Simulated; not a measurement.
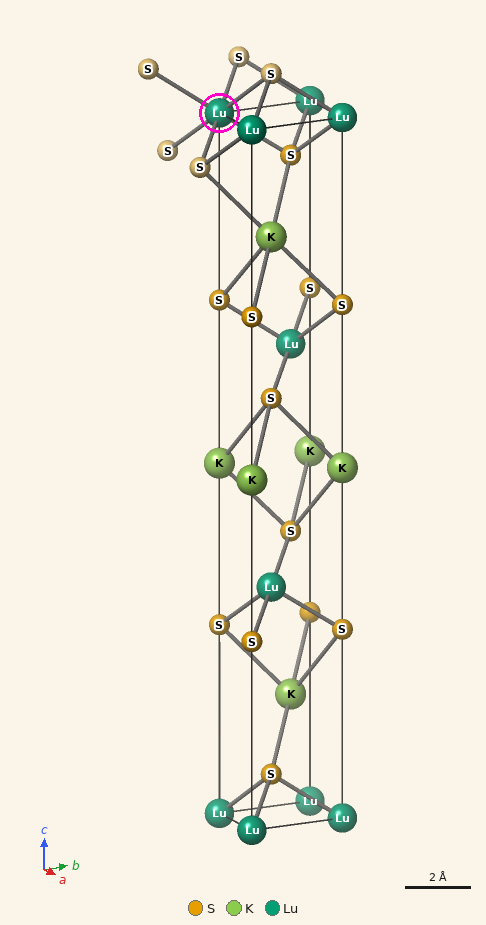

Drawn in the ball-and-stick manner and seen slightly off an axis. Lines trace the edges of the drawn cell (a repeat of the simulation cell). The neighbours of the ringed atom that lie outside the box are added in fainter colours.

### What is the formula unit?

KLuS2. The cell holds 3 K, 3 Lu, 6 S, counting shared atoms by their share.

### Which atom does the ring mark, and what are its neighbours?

It is a lutetium atom, bonded to six S in a distorted octahedral arrangement at about 2.7 Å.

### In how many dimensions do the bonds extend?

With all bonds counted the structure is a three-dimensional framework. Leaving out the bonds to K, what remains is LuS2 layers parallel to (001).

### If the small displacements are ignored, what structure is it?

Strictly the space group is R3m (No. 160, within 0.01 Å). It is a distorted form of a rhombohedral (trigonal R) structure, space group R-3m (No. 166) within 0.25 Å: α-NaFeO₂ type.

The initial geometry was a structure type known for this compound. The cell was then strained or its atoms displaced on purpose. The program was used for an electronic-structure calculation on it.

Timing: a run of the PBE single point behind this (4 atoms in its input) took 26 s (wall time) on 2 threads of Arm Neoverse V1, with a peak memory of 0.52 GiB. The command was `dft run input.yaml --threads 2 --pin off --max-ram 2662MiB --backend cpu --events-out ev --progress --plain --runs-dir out`. The host was shared, and the program was a development build.
